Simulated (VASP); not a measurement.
## Workfunction calculation, with input and output: MoS2 (part 1 of 2)

The run: workfunction calculation of MoS2 (9 atoms in the cell). Method and program: Kohn-Sham DFT of a periodic cell, SCAN, VASP PAW PBE potentials, recommended, no spin polarisation (VASP 6.6.1).

The run did not end well.

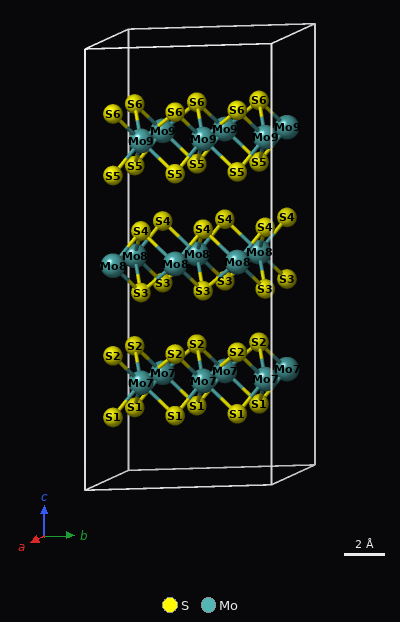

Fig. 1: The input geometry (ball-and-stick view of the 2 × 3 repeat of the cell, with the vacuum cut short, seen slightly off an axis; atoms are numbered from 1 in the order of the input).

## INCAR
```
PREC = Accurate ; ENCUT = 520
EDIFF = 1E-6 ; ISMEAR = -1
SIGMA = 0.05 ; LREAL = F
LASPH = T ; NELM = 60
ALGO = Normal ; ISIF = 2
LWAVE = F ; LCHARG = T
METAGGA = SCAN ; LMIXTAU = T
LELF = T ; LVHAR = T
LVACPOTAV = T
```

## KPOINTS
```
Automatic mesh
0
Gamma
  10 10 1
```

## POSCAR
```
MoS2
1.0
    3.1600000000      0.0000000000      0.0000000000
   -1.5800000000      2.7366402760      0.0000000000
    0.0000000000      0.0000000000     33.4240000000
S Mo
6 3
Direct
    0.6666666667      0.3333333333      0.2692675921
    0.6666666667      0.3333333333      0.3629128770
    0.3333333333      0.6666666667      0.4531773576
    0.3333333333      0.6666666667      0.5468226424
    0.6666666667      0.3333333333      0.6370871230
    0.6666666667      0.3333333333      0.7307324079
    0.3333333333      0.6666666667      0.3160902346
    0.6666666667      0.3333333333      0.5000000000
    0.3333333333      0.6666666667      0.6839097654
```

Command:
```bash
cat potpaw_PBE.64/S/POTCAR potpaw_PBE.64/Mo_sv/POTCAR > POTCAR
mpirun -np 1 vasp_std > vasp.out
```

## OSZICAR
```
N       E                     dE             d eps       ncg     rms          rms(c)
DAV:   1     0.574448924182E+03    0.57445E+03   -0.43233E+04  1584   0.150E+03
DAV:   2    -0.147774350440E+03   -0.72222E+03   -0.70491E+03  1566   0.372E+02
DAV:   3    -0.197646746665E+03   -0.49872E+02   -0.48750E+02  1584   0.857E+01
DAV:   4    -0.199708260168E+03   -0.20615E+01   -0.20523E+01  1684   0.162E+01
DAV:   5    -0.199772930679E+03   -0.64671E-01   -0.64592E-01  1756   0.277E+00    0.484E+01
DAV:   6    -0.185979898804E+03    0.13793E+02   -0.35578E+01  1476   0.325E+01    0.170E+01
DAV:   7    -0.180405918738E+03    0.55740E+01   -0.11886E+01  1484   0.159E+01    0.856E+00
DAV:   8    -0.181025890104E+03   -0.61997E+00   -0.41285E+00  1588   0.100E+01    0.527E+00
DAV:   9    -0.180094483971E+03    0.93141E+00   -0.48253E-01  1484   0.474E+00    0.247E+00
DAV:  10    -0.179971015524E+03    0.12347E+00   -0.31157E-01  1586   0.354E+00    0.700E-01
DAV:  11    -0.179925187178E+03    0.45828E-01   -0.97920E-03  1702   0.630E-01    0.666E-01
DAV:  12    -0.179457225807E+03    0.46796E+00   -0.10765E-01  1440   0.296E+00    0.794E-01
DAV:  13    -0.178964860363E+03    0.49237E+00   -0.86266E-02  1464   0.260E+00    0.374E-01
DAV:  14    -0.178627549060E+03    0.33731E+00   -0.14952E-02  1532   0.108E+00    0.207E-01
DAV:  15    -0.178070912088E+03    0.55664E+00   -0.19927E-02  1456   0.125E+00    0.192E-01
DAV:  16    -0.177296420262E+03    0.77449E+00   -0.20296E-02  1420   0.122E+00    0.172E-01
DAV:  17    -0.177301847649E+03   -0.54274E-02   -0.40464E-04  1696   0.116E-01    0.153E-01
DAV:  18    -0.177199853470E+03    0.10199E+00   -0.44307E-04  1458   0.185E-01    0.151E-01
DAV:  19    -0.176551926005E+03    0.64793E+00   -0.11300E-02  1388   0.937E-01    0.191E-01
DAV:  20    -0.175581488122E+03    0.97044E+00   -0.31809E-02  1352   0.156E+00    0.213E-01
DAV:  21    -0.175680585463E+03   -0.99097E-01   -0.88014E-04  1504   0.209E-01    0.143E-01
DAV:  22    -0.175442491015E+03    0.23809E+00   -0.22492E-03  1402   0.407E-01    0.187E-01
DAV:  23    -0.175311896985E+03    0.13059E+00   -0.10927E-03  1432   0.276E-01    0.211E-01
DAV:  24    -0.175242778668E+03    0.69118E-01   -0.44617E-04  1610   0.157E-01    0.161E-01
DAV:  25    -0.175246741575E+03   -0.39629E-02   -0.11731E-05  1628   0.182E-02    0.153E-01
DAV:  26    -0.175185803056E+03    0.60939E-01   -0.31292E-04  1408   0.141E-01    0.149E-01
DAV:  27    -0.174218134292E+03    0.96767E+00   -0.71021E-02  1300   0.216E+00    0.402E-01
DAV:  28    -0.174032451176E+03    0.18568E+00   -0.70753E-03  1470   0.651E-01    0.436E-01
DAV:  29    -0.173832948478E+03    0.19950E+00   -0.44180E-03  1352   0.545E-01    0.449E-01
DAV:  30    -0.173779945057E+03    0.53003E-01   -0.52217E-04  1560   0.177E-01    0.473E-01
DAV:  31    -0.173762699612E+03    0.17245E-01   -0.13974E-04  1472   0.104E-01    0.506E-01
DAV:  32    -0.173557193569E+03    0.20551E+00   -0.10128E-02  1318   0.871E-01    0.822E-01
DAV:  33    -0.173510245970E+03    0.46948E-01   -0.39839E-04  1562   0.148E-01    0.858E-01
DAV:  34    -0.173497909077E+03    0.12337E-01   -0.42013E-05  1502   0.469E-02    0.859E-01
DAV:  35    -0.173457002281E+03    0.40907E-01   -0.24080E-04  1358   0.139E-01    0.778E-01
DAV:  36    -0.172878095916E+03    0.57891E+00   -0.38103E-02  1300   0.171E+00    0.558E-01
DAV:  37    -0.172877891094E+03    0.20482E-03   -0.27563E-04  1712   0.734E-02    0.547E-01
DAV:  38    -0.172915407033E+03   -0.37516E-01   -0.22306E-04  1348   0.127E-01    0.544E-01
DAV:  39    -0.172734022414E+03    0.18138E+00   -0.59547E-03  1300   0.659E-01    0.543E-01
DAV:  40    -0.172583131916E+03    0.15089E+00   -0.43130E-03  1300   0.585E-01    0.540E-01
DAV:  41    -0.172459050774E+03    0.12408E+00   -0.23949E-03  1348   0.416E-01    0.541E-01
DAV:  42    -0.172125055513E+03    0.33400E+00   -0.23469E-02  1288   0.135E+00    0.645E-01
DAV:  43    -0.172133542269E+03   -0.84868E-02   -0.15420E-04  1728   0.617E-02    0.631E-01
DAV:  44    -0.172128936918E+03    0.46054E-02   -0.12790E-05  1400   0.307E-02    0.626E-01
DAV:  45    -0.172206991529E+03   -0.78055E-01   -0.15919E-03  1300   0.355E-01    0.597E-01
DAV:  46    -0.172160349383E+03    0.46642E-01   -0.82093E-04  1390   0.259E-01    0.577E-01
DAV:  47    -0.172205443746E+03   -0.45094E-01   -0.94390E-04  1306   0.284E-01    0.596E-01
DAV:  48    -0.171882434189E+03    0.32301E+00   -0.33238E-02  1288   0.164E+00    0.584E-01
DAV:  49    -0.171875611314E+03    0.68229E-02   -0.24043E-04  1660   0.766E-02    0.572E-01
DAV:  50    -0.171812331675E+03    0.63280E-01   -0.58629E-03  1300   0.694E-01    0.603E-01
DAV:  51    -0.172274996544E+03   -0.46266E+00   -0.86532E-02  1288   0.262E+00    0.590E-01
DAV:  52    -0.172226668997E+03    0.48328E-01   -0.92140E-04  1558   0.193E-01    0.537E-01
DAV:  53    -0.171944850054E+03    0.28182E+00   -0.15761E-02  1288   0.110E+00    0.527E-01
DAV:  54    -0.171900010510E+03    0.44840E-01   -0.11150E-03  1404   0.295E-01    0.541E-01
DAV:  55    -0.171894281057E+03    0.57295E-02   -0.54636E-05  1592   0.497E-02    0.542E-01
DAV:  56    -0.171963702609E+03   -0.69422E-01   -0.31097E-03  1300   0.504E-01    0.434E-01
DAV:  57    -0.171826279966E+03    0.13742E+00   -0.17680E-02  1288   0.115E+00    0.474E-01
DAV:  58    -0.171785814301E+03    0.40466E-01   -0.27792E-03  1332   0.441E-01    0.494E-01
DAV:  59    -0.171782346078E+03    0.34682E-02   -0.24186E-04  1616   0.985E-02    0.503E-01
DAV:  60    -0.171751813535E+03    0.30533E-01   -0.16301E-03  1294   0.376E-01
   1 F= -.17175181E+03 E0= -.17175181E+03  d E =-.557144E-06
```

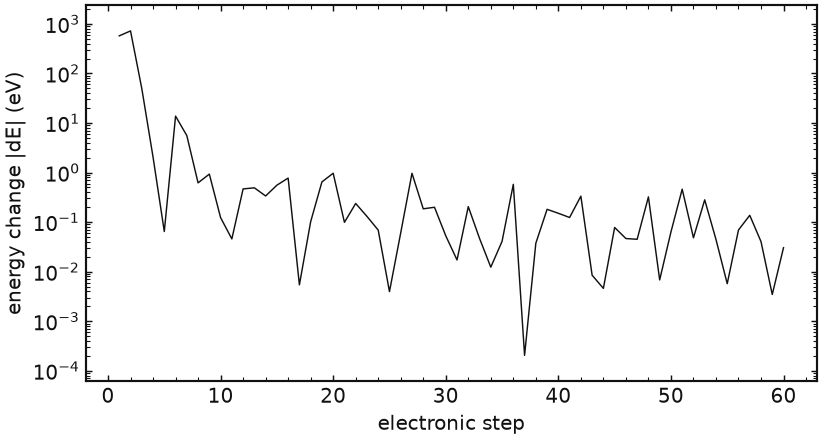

Fig. 2: Convergence of the self-consistent field: energy change |dE| against the electronic step. It takes 60 electronic steps. The density is held fixed in the first few steps, and dE rises again when its update begins.

## Parts of OUTCAR
```
PREC = Accurate
   ENCUT = 520
   EDIFF = 1E-6
   ISMEAR = -1
   LREAL = F
   LASPH = T
   NELM = 60
   ISIF = 2
   METAGGA = SCAN

 ion  position               nearest neighbor table
   1  0.667  0.333  0.269-   7 2.40   7 2.40   7 2.40
   2  0.667  0.333  0.363-   7 2.40   7 2.40   7 2.40
   3  0.333  0.667  0.453-   8 2.40   8 2.40   8 2.40
   4  0.333  0.667  0.547-   8 2.40   8 2.40   8 2.40
   5  0.667  0.333  0.637-   9 2.40   9 2.40   9 2.40
   6  0.667  0.333  0.731-   9 2.40   9 2.40   9 2.40
   7  0.333  0.667  0.316-   2 2.40   2 2.40   2 2.40   1 2.40   1 2.40   1 2.40
   8  0.667  0.333  0.500-   3 2.40   4 2.40   3 2.40   4 2.40   3 2.40   4 2.40
   9  0.333  0.667  0.684-   5 2.40   5 2.40   5 2.40   6 2.40   6 2.40   6 2.40

  LATTYP: Found a hexagonal cell.
 ALAT       =     3.1600000000
 C/A-ratio  =    10.5772151899

  Lattice vectors:

 A1 = (   3.1600000000,   0.0000000000,   0.0000000000)
 A2 = (  -1.5800000000,   2.7366402760,   0.0000000000)
 A3 = (   0.0000000000,   0.0000000000,  33.4240000000)

Analysis of symmetry for initial positions (statically):
=====================================================================
 Subroutine PRICEL returns:
 Original cell was already a primitive cell.

 Routine SETGRP: Setting up the symmetry group for a
 hexagonal supercell.

 Subroutine GETGRP returns: Found 12 space group operations
 (whereof 12 operations were pure point group operations)
 out of a pool of 24 trial point group operations.

The static configuration has the point symmetry D_3h.

Analysis of symmetry for dynamics (positions and initial velocities):
=====================================================================
 Subroutine PRICEL returns:
 Original cell was already a primitive cell.

 Routine SETGRP: Setting up the symmetry group for a
 hexagonal supercell.

 Subroutine GETGRP returns: Found 12 space group operations
 (whereof 12 operations were pure point group operations)
 out of a pool of 24 trial point group operations.

The dynamic configuration has the point symmetry D_3h.

 Subroutine INISYM returns: Found 12 space group operations
 (whereof 12 operations are pure point group operations),
 and found     1 'primitive' translations

----------------------------------------------------------------------------------------

                                     Primitive cell

  volume of cell :     289.0435

  direct lattice vectors                    reciprocal lattice vectors
     3.160000000  0.000000000  0.000000000     0.316455696  0.182705781  0.000000000
    -1.580000000  2.736640276  0.000000000     0.000000000  0.365411563  0.000000000
     0.000000000  0.000000000 33.424000000     0.000000000  0.000000000  0.029918621

  length of vectors
     3.160000000  3.160000000 33.424000000     0.365411563  0.365411563  0.029918621

  position of ions in fractional coordinates (direct lattice)
     0.666666667  0.333333333  0.269267592
     0.666666667  0.333333333  0.362912877
     0.333333333  0.666666667  0.453177358
     0.333333333  0.666666667  0.546822642
     0.666666667  0.333333333  0.637087123
     0.666666667  0.333333333  0.730732408
     0.333333333  0.666666667  0.316090235
     0.666666667  0.333333333  0.500000000
     0.333333333  0.666666667  0.683909765

  ion indices of the primitive-cell ions
   primitive index   ion index
                 1           1
                 2           2
                 3           3
                 4           4
                 5           5
                 6           6
                 7           7
                 8           8
                 9           9

----------------------------------------------------------------------------------------

 KPOINTS: Automatic mesh

Automatic generation of k-mesh.
 Grid dimensions read from file:
 generate k-points for:   10   10    1

 Generating k-lattice:

  Cartesian coordinates                     Fractional coordinates (reciprocal lattice)
     0.031645570  0.018270578  0.000000000     0.100000000  0.000000000  0.000000000
     0.000000000  0.036541156  0.000000000     0.000000000  0.100000000  0.000000000
     0.000000000  0.000000000  0.029918621     0.000000000  0.000000000  1.000000000

  Length of vectors
     0.036541156  0.036541156  0.029918621

  Shift w.r.t. Gamma in fractional coordinates (k-lattice)
     0.000000000  0.000000000  0.000000000

 Subroutine IBZKPT returns following result:
 ===========================================

 Found     14 irreducible k-points:

 Following reciprocal coordinates:
            Coordinates               Weight
  0.000000  0.000000  0.000000      1.000000
  0.100000 -0.000000  0.000000      6.000000
  0.200000 -0.000000  0.000000      6.000000
  0.300000  0.000000  0.000000      6.000000
  0.400000 -0.000000  0.000000      6.000000
  0.500000  0.000000  0.000000      3.000000
  0.100000  0.100000  0.000000      6.000000
  0.200000  0.100000  0.000000     12.000000
  0.300000  0.100000  0.000000     12.000000
  0.400000  0.100000  0.000000     12.000000
  0.200000  0.200000  0.000000      6.000000
  0.300000  0.200000  0.000000     12.000000
  0.400000  0.200000  0.000000      6.000000
  0.300000  0.300000  0.000000      6.000000
   k-points           NKPTS =     14   k-points in BZ     NKDIM =     14   number of bands    NBANDS=     46
   number of dos      NEDOS =    301   number of ions     NIONS =      9
   total plane-waves  NPLWV = 144000
   dimension x,y,z NGX =    24 NGY =   24 NGZ =  250
   dimension x,y,z NGXF=    48 NGYF=   48 NGZF=  500
   ions per type =               6   3
   NGX,Y,Z   is equivalent  to a cutoff of  12.63, 12.63, 12.43 a.u.
   NGXF,Y,Z  is equivalent  to a cutoff of  25.25, 25.25, 24.87 a.u.
 SYSTEM =  unknown system
   PREC   = accura    normal or accurate (medium, high low for compatibility)
   ISTART =      0    job   : 0-new  1-cont  2-samecut
   ICHARG =      2    charge: 1-file 2-atom 10-const
   ISPIN  =      1    spin polarized calculation?
   LNONCOLLINEAR =      F non collinear calculations
   LSORBIT =      F    spin-orbit coupling
   LASPH  =      T    aspherical Exc in radial PAW
   ENCUT  =  520.0 eV  38.22 Ry    6.18 a.u.   5.88  5.88 62.15*2*pi/ulx,y,z
   NELM   =     60;   NELMIN=  2; NELMDL= -5     # of ELM steps
   EDIFF  = 0.1E-05   stopping-criterion for ELM
   LREAL  =      F    real-space projection
   EDIFFG = 0.1E-04   stopping-criterion for IOM
   NSW    =      0    number of steps for IOM
   IBRION =     -1    ionic relax: 0-MD 1-quasi-New 2-CG
   NFREE  =      0    steps in history (QN), initial steepest desc. (CG)
   ISIF   =      2    stress and relaxation
   ISYM   =      2    0-nonsym 1-usesym 2-fastsym
   POTIM  = 0.5000    time-step for ionic-motion
   TEBEG  =    0.0;   TEEND  =   0.0 temperature during run
   PSTRESS=    0.0 pullay stress
   NELECT =      78.0000    total number of electrons
   NUPDOWN=      -1.0000    fix difference up-down
   EMIN   =  10.00;   EMAX   =-10.00  energy-range for DOS
   EFERMI =   0.00;   METHOD = LEGACY
   ISMEAR =    -1;   SIGMA  =   0.05  broadening in eV -4-tet -1-fermi 0-gaus
   EFERMI_NEDOS =   21; number of points for ismear=-14 and -15
   IALGO  =     38    algorithm
   IMIX   =      4    mixing-type and parameters
     AMIX     =   0.40;   BMIX     =  1.00
     AMIX_MAG =   1.60;   BMIX_MAG =  1.00
  volume/ion in A,a.u.               =      32.12       216.73
  Fermi-wavevector in a.u.,A,eV,Ry     =   1.057918  1.999175 15.227508  1.119190
  Thomas-Fermi vector in A             =   2.193208
   LORBIT       =      0    0 simple, 1 ext, 2 COOP (PROOUT), +10 PAW based schemes
   METAGGA = SCAN    functional components
   LHFCALC =     F    Hartree Fock is set to
   AEXX    =    0.0000 exact exchange contribution
   IVDW    =     0    specifies the selected vdW correction
   LEPSILON=     F    determine dielectric tensor
   LRPA    =     F    only Hartree local field effects (RPA)
 non-spin polarized calculation
  energy-cutoff  :      520.00
  volume of cell :      289.04
 maximum number of plane-waves:      7822
 NGX is ok and might be reduce to    24
   NGX = 11   NGY = 11   NGZ =125
```

Timing: the VASP run behind this lasted 21 min of wall time on one MPI rank of Intel Xeon 6975P-C (Granite Rapids). The host was shared with other jobs, which can slow a run.
